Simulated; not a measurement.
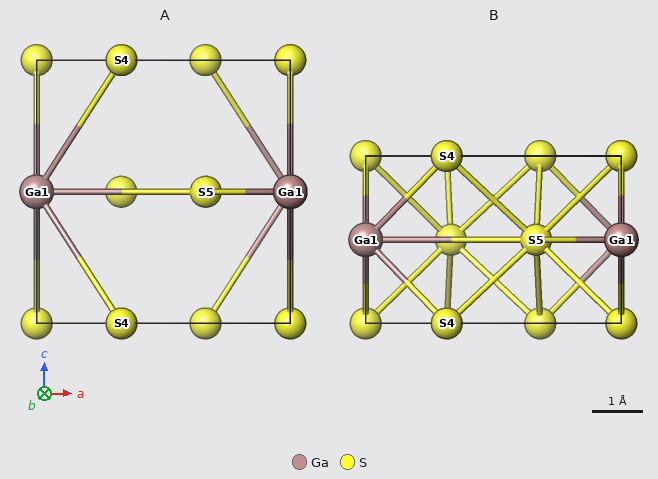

Two geometries of a crystal of GaS$_{5}$ (a generated structure, set up in P-62m) (coarse preliminary run), drawn at one scale. One is the start of a relaxation, the other its converged end. The picture is a ball-and-stick view of the cell of the calculation, seen along the b axis.

These are results of DFT PBE, scalar-relativistic, plane waves, PAW, not measurements. Settings: plane-wave cutoff 420 eV; k-point mesh 3 × 3 × 4; occupations gaussian; smearing width 0.1 eV; no spin polarisation; cell and atoms relaxed; force threshold 0.04 eV/Å; at most 70 steps.

Q: Which of the two is the end point?

A: Structure B is the relaxed one. The largest moves relative to the cell, 0.10 Å, are those of S atoms. Ga stays in place. The drawn cell changes as follows: a = b 5.958 → 6.006 Å (+0.8 %), c 5.357 → 3.406 Å (−36.4 %); the volume changes by −35.4 %. Among the contacts that change: Ga–S 3.339 → 2.555 Å, S–S 3.332 → 2.667 Å, Ga–S 3.440 → 3.467 Å, S–S 3.440 → 3.467 Å. The space group stays P-62m (No. 189). After 11 accepted moves (12 points after the start) the energy has fallen by 951 meV per atom. Largest force component: 0.23 eV/Å at the start, 0.0081 eV/Å at the end. The pressure goes from −10.45 to −0.07 GPa. The SCF was repeated once at an unchanged geometry on a basis and grid sized afresh for the cell, which shifted the energy by 0.3 meV per atom at most.

Limits of the set-up: without a dispersion correction the spacing of layers or molecules that only dispersion holds together is unreliable.

Timing: the PBE cell relaxation behind this (6 atoms in its input) needed 1.9 min of wall time on one thread of Intel Xeon at 2.5 GHz (Skylake/Cascade Lake), with a peak memory of 0.39 GiB. The command was `dft run input.yaml --threads 1 --pin off --max-ram 2560MiB --backend cpu --events-out ev --progress --plain --runs-dir out`. The host was shared, so the time is rough. The program was a development build.
